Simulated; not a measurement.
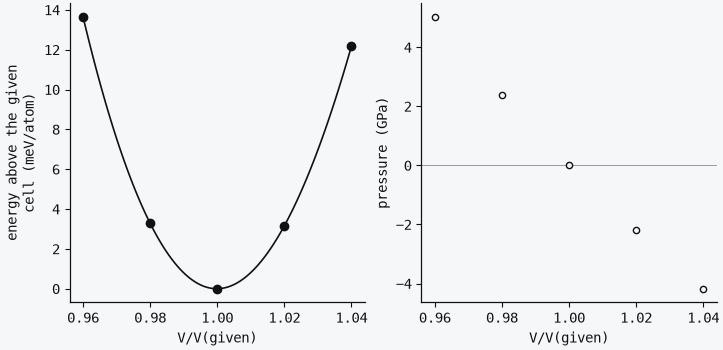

How it was computed, with an electronic-structure code: plane-wave density functional theory, PAW datasets, Gaussian smearing 0.05 eV: equation of state, the given cell scaled in volume with shape and atoms relaxed at each volume (as far as symmetry leaves them free); third-order Birch-Murnaghan fit. Level: LDA, no spin polarisation.

PAW set soft_2; wave cutoff 420 eV; k mesh 10×10×4.

Cell as given: a = 3.629 Å, b = 3.629 Å, c = 7.892 Å, α = 90.00°, β = 90.00°, γ = 120.00°; 4 atoms.

**Figure.** Energy above the given cell and pressure against V/V(given) for ThS, space group P6_3/mmc (No. 194) (cell built by us, not taken from a database).

V(given) is 22.51 Å³/atom.

A third-order Birch–Murnaghan fit gives V0 = 22.50 Å³/atom, B0 = 115 GPa and B′ = 3.7. The energy above the given cell is 13.64 meV/atom at V/V(given) 0.96 and 12.18 meV/atom at 1.04; the lowest computed point is at V/V(given) 1.00 (0.00 meV/atom), and no other minimum shows among the points. The pressure falls from 5.025 GPa at V/V(given) 0.96 to −4.176 GPa at 1.04, and changes sign near 1.00. The solid is metallic at every point.

Wall times with 4 atoms in the input, where recorded: LDA fixed-volume relaxation (4 runs), 11 to 13 s each; LDA single point, 13 s. They ran on 4 threads of Arm Neoverse N1. Each time covers all that its run computed. The hosts were shared with other jobs. The program was a development build.
